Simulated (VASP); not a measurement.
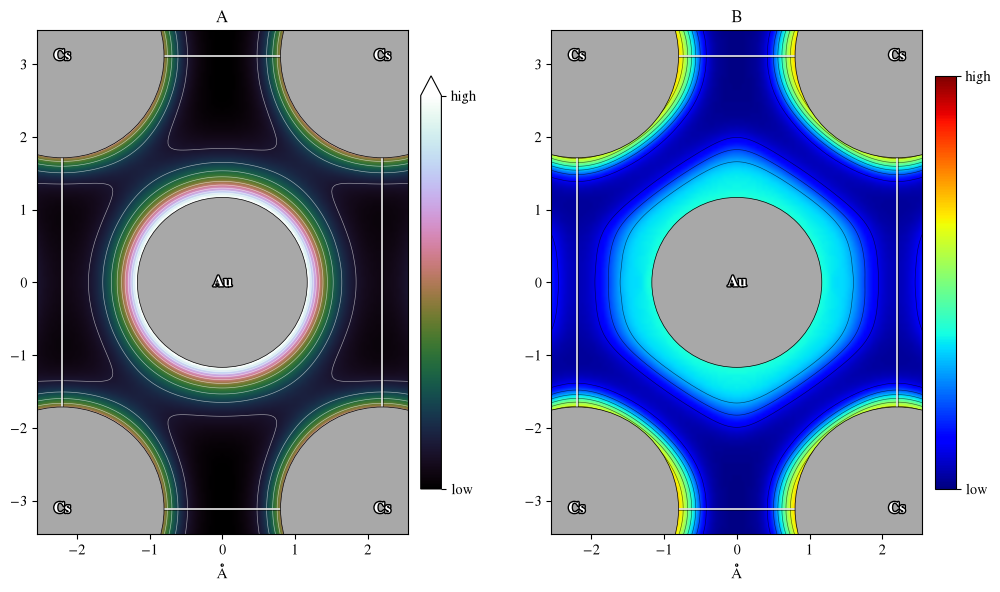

CsAu: 2 fields on the (011) plane of the conventional cell, with unlabelled colour scales. Grey discs cover the atomic cores.

Space group Pm-3m; a generated structure, not necessarily the stable one.

These are results of Kohn-Sham DFT of a periodic cell, PBE, VASP PAW PBE potentials, recommended (VASP 6.6.1), not measurements.

```
CELL_PARAMETERS angstrom
4.40187 0.00000 0.00000
0.00000 4.40187 0.00000
0.00000 0.00000 4.40187
ATOMIC_POSITIONS crystal
Cs 0.00000 0.00000 0.00000
Au 0.50000 0.50000 0.50000
```

**Match the panels to the quantities (electron localisation function and valence pseudo-density).**

Panel A: valence pseudo-density. Panel B: electron localisation function. From the grid: Cs–Au (3.81 Å): the density is about 0.06 e/Å³ at the midpoint; the ELF is about 0.05 at the midpoint; no localised pair shows between them.

Time and hardware: the PBE single point behind this (2 atoms in its input) took 19 s on one MPI rank of AMD EPYC 9R45 (Zen 5). The command was `mpirun -np 1 vasp_std > vasp.out`. The host was shared with other jobs, which can slow a run.
